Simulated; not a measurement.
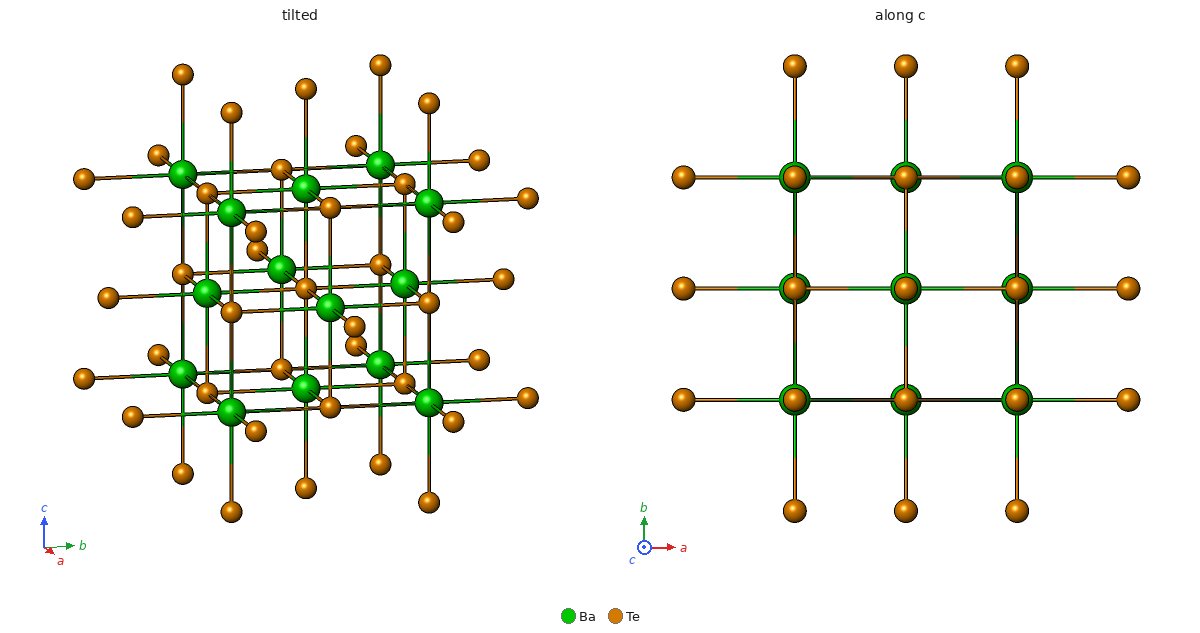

This ball-and-stick model is shown slightly off an axis and along the c axis. The frame is the conventional unit cell; atoms at its boundary are shown with their periodic copies. Some atoms of the next cells are drawn as well.

BaTe, space group Fm-3m (No. 225), a = 7.06 Å, b = 7.06 Å, c = 7.06 Å, α = 90.00°, β = 90.00°, γ = 90.00°.

Calculation details: G0W0 on PBE, plane waves, PAW; wavefunction cutoff 420 eV, k-points about 0.39 Å⁻¹ apart, no spin polarisation.

> How large a gap does the method give, if there is one?

A semiconductor with a GW gap of 2.68 eV on the k-mesh; by the Kohn–Sham levels that the GW step starts from, with a gap of 1.65 eV, indirect; the smallest direct gap is 2.00 eV.

The initial geometry was a structure type filled with these elements by a generator (whether the compound takes this form wasn't checked). Earlier steps of the study, as a rule a relaxation of our own, may have changed the cell and positions, so they can lie some per cent off the listed ones. The program was used for an electronic-structure calculation on it.

Cost: the run behind this (2 atoms in its input) took 13 s of wall time on 4 threads of AMD EPYC 9R45 (Zen 5), with a peak memory of 1.2 GiB. The command was `dft run input.yaml --threads 4 --pin off --max-ram 4608MiB --backend cpu --events-out ev --progress --plain --runs-dir out`. The host was shared, and the program was a development build.
